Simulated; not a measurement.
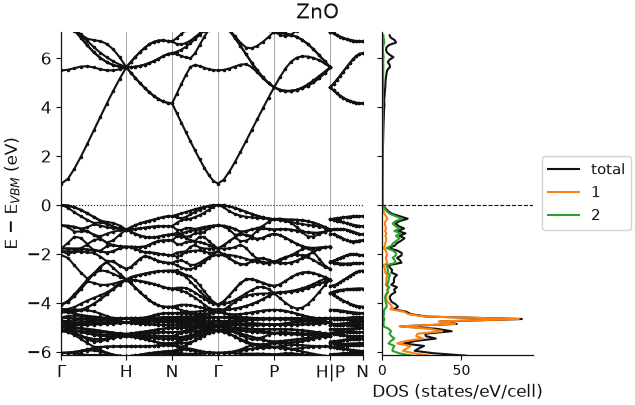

Band structure and density of states. Energies are counted from the top of the valence band. The partial curves are projected on Löwdin-orthogonalised atomic shells; they sum to less than the total at higher energies, where shells without a projector contribute.

Calculation on ZnO, space group I-43d (No. 220), 12 atoms in the cell; a = 5.69 Å, b = 5.69 Å, c = 5.69 Å, α = 109.47°, β = 109.47°, γ = 109.47°.

DFT r2SCAN, scalar-relativistic, plane waves, PAW, no spin polarisation, 8×8×8 k mesh, 500 eV cutoff.

The numbered curves are projections. Which is which? The candidates: O 2p, Zn 3d.

Answer. 1 is Zn 3d; 2 is O 2p.

Read off the fundamental gap and say whether it is direct.

Answer. A semiconductor. The gap along this path is 0.88 eV and direct: both edges lie at Γ.

The structure is an invented one, so it need not be a known or stable phase. The cell is at −6 GPa in this functional.

Timing: the r2SCAN single point behind this (12 atoms in its input) took 3.9 min of wall time on one thread of Intel Xeon, with a peak memory of 1.2 GiB. The host was shared with other jobs. The program was a development build.
